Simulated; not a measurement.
Consider Mo₇S₁₂.

Input file:

```
crystal:
  lattice:
    - [1.52614, 4.545319, -6.154554]
    - [3.009477, -3.617985, -6.151317]
    - [-4.693554, -0.952202, -6.217363]
  atoms:
    - { symbol: Mo, position: [0.4638511566, 0.8184143793, 0.7302713449] }
    - { symbol: Mo, position: [0.7011084161, 0.4376715617, 0.8305699798] }
    - { symbol: Mo, position: [0.1510497313, 0.3184404875, 0.518689741] }
    - { symbol: Mo, position: [0.8600899448, 0.7088417866, 0.4438795673] }
    - { symbol: Mo, position: [0.2651449729, 0.5987217011, 0.124673243] }
    - { symbol: Mo, position: [0.5778371299, 0.1153273362, 0.2958549492] }
    - { symbol: Mo, position: [0.9724368013, 0.9849118896, 0.0350222725] }
    - { symbol: S, position: [0.6709664132, 0.0997941732, 0.9647530964] }
    - { symbol: S, position: [0.9480389413, 0.6688671143, 0.117103452] }
    - { symbol: S, position: [0.3814483589, 0.5224982809, 0.8196268735] }
    - { symbol: S, position: [0.1242719764, 0.9767782223, 0.6941686437] }
    - { symbol: S, position: [0.5306179745, 0.8061017841, 0.4037998517] }
    - { symbol: S, position: [0.8201427718, 0.3786864988, 0.5323026532] }
    - { symbol: S, position: [0.2550719792, 0.2477316079, 0.2335940024] }
    - { symbol: S, position: [0.2002575786, 0.6229754422, 0.4474536763] }
    - { symbol: S, position: [0.4567025584, 0.1872927085, 0.6004667237] }
    - { symbol: S, position: [0.8904303442, 0.0619662684, 0.3220857314] }
    - { symbol: S, position: [0.3115371027, 0.9231033335, 0.0205211973] }
    - { symbol: S, position: [0.7783670195, 0.7213100885, 0.7810783155] }
basis:
  ecutwfc: 420
kpoints:
  mp_grid: { grid: [5, 5, 5] }
hamiltonian:
  xc: pbe
  dispersion: d3bj
scf:
  occupations: { method: gaussian, width: 0.1 }
  n_extra_bands: 9
output:
  forces: true
  stress: true
  eigenvalues: true
  populations: true
  dos:
    method: { smearing: { sigma: 0.1, scheme: gaussian } }
    projected: true
    de: 0.02
  write_density: true
  write_potential: true
  elf: true
  volumetric_format: npy
```

Run with:

```sh
dft run input.yaml --threads 4 --pin off --max-ram 9216MiB --backend cpu --events-out ev --progress --plain --runs-dir out
```

Below, planes, directions and counts refer to the conventional cell (a = 7.75 Å, b = 7.80 Å, c = 7.85 Å, α = 64.07°, β = 63.03°, γ = 64.51°).

Space group P1; a generated structure, not necessarily the stable one; computed without spin polarisation.

Computed with DFT PBE+D3(BJ), scalar-relativistic, plane waves, PAW.

What can the converged valence pseudo-density and electron localisation function tell about the bonding?

Mo–S (2.32 Å): ρ is about 0.7 e/Å³ halfway; the ELF peaks at about 0.80 in the valence shell of S, 0.8 Å from its nucleus, and is about 0.45 at the midpoint.
Mo–S (2.32 Å): ρ is about 0.7 e/Å³ halfway; the ELF peaks at about 0.80 in the valence shell of S, 0.8 Å from its nucleus, and is about 0.45 at the midpoint.

Does the calculation make it a metal, or give it a gap?

It has no gap at the Fermi level in this calculation; for some compounds with open d or f shells that is a failure of the functional, or of the magnetic order tried, and not a property.

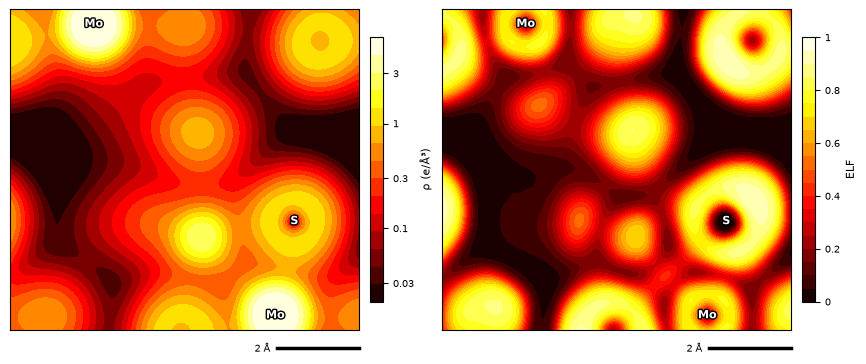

Computed valence pseudo-density and electron localisation function on the (001) plane of the conventional cell, in this order. Atoms just off the plane (Mo, 0.7 Å away and S, 0.3 Å away) can leave unmarked features too.

In a PAW calculation such maps are meaningful between the atoms, not at the nuclei.

The PBE+D3(BJ) single point behind this (19 atoms in its input) took 48 s of wall time on 4 threads of Intel Xeon 6975P-C (Granite Rapids), with a peak memory of 2 GiB. The host was shared, and the program was a development build.
